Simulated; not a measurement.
## Electronic structure of WC in real space

Input file:

```
crystal:
  lattice:
    - [0.0, 2.3021091, 2.3021091]
    - [2.3021091, 0.0, 2.3021091]
    - [2.3021091, 2.3021091, 0.0]
  atoms:
    - { symbol: W, position: [0.0, 0.0, 0.0] }
    - { symbol: C, position: [0.75, 0.75, 0.75] }
hamiltonian:
  xc: { exchange: pbesol, correlation: pbesol, exx: { coeff: 0.25 } }
  pseudopotentials: { kind: paw }
kpoints:
  mp_grid: { grid: [5, 5, 5] }
scf:
  occupations: { method: fermi_dirac, width: 0.05 }
output:
  forces: true
  stress: true
  eigenvalues: true
  write_density: true
  write_potential: true
  elf: true
  volumetric_format: npy
```

Below, planes, directions and counts refer to the conventional cell (a = 4.60 Å, b = 4.60 Å, c = 4.60 Å, α = 90.00°, β = 90.00°, γ = 90.00°).

Space group F-43m; a cell that goes back to a database of computed crystals (as listed there, or changed since), not necessarily the ambient phase; a generated structure, not necessarily the stable one; computed pressure about 6 GPa in this cell.

These are results of Kohn-Sham DFT of a periodic cell, PBEsol0, built-in PAW, not measurements.

The density is the valence pseudo-density of a PAW calculation; it isn't the true density close to the nuclei.

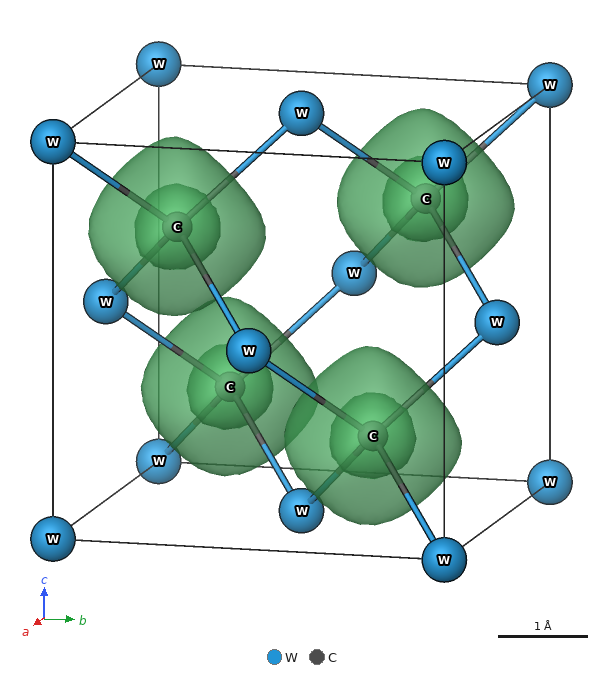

Figure 1. Isosurface of the electron localisation function at 0.65 (green), seen slightly off an axis. Core shells and regions of very low density are left out. Sticks mark near contacts.

> Describe the localisation domains.

The surface consists of four regions wrapped around C (the valence shell of each), counted in one cell of 8 atoms. Regions shared between cells count once.


W–C (1.99 Å): the ELF peaks at about 0.80 in the valence shell of C, 0.6 Å from its nucleus, and is about 0.35 at the midpoint.

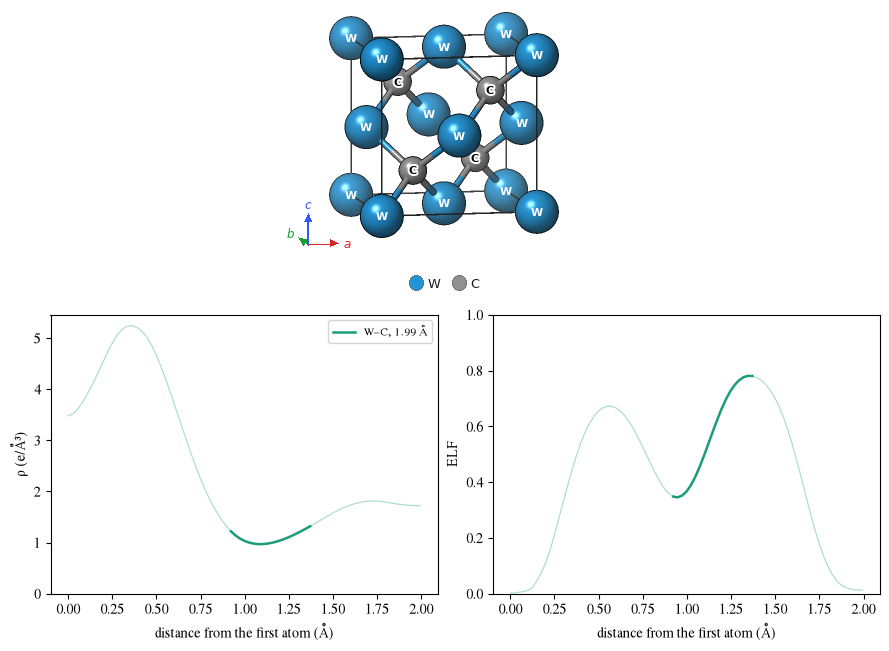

Figure 2. Valence pseudo-density and electron localisation function along straight lines between neighbouring atoms. Thin, pale parts lie inside the atomic spheres. The structure is drawn too.

> What can be read from the curves?

W–C (1.99 Å): the density is about 1 e/Å³ at the midpoint; the ELF peaks at about 0.80 in the valence shell of C, 0.6 Å from its nucleus, and is about 0.35 at the midpoint.

> Does the calculation make it a metal, or give it a gap?

It is metallic or semimetallic at this level of theory: no gap opens.

Timing: the PBEsol0 single point behind this (2 atoms in its input) took 17 s of wall time on one NVIDIA H100 GPU, with 2 threads of AMD EPYC 7R13 (Zen 3). The host was shared, and the program was a development build.
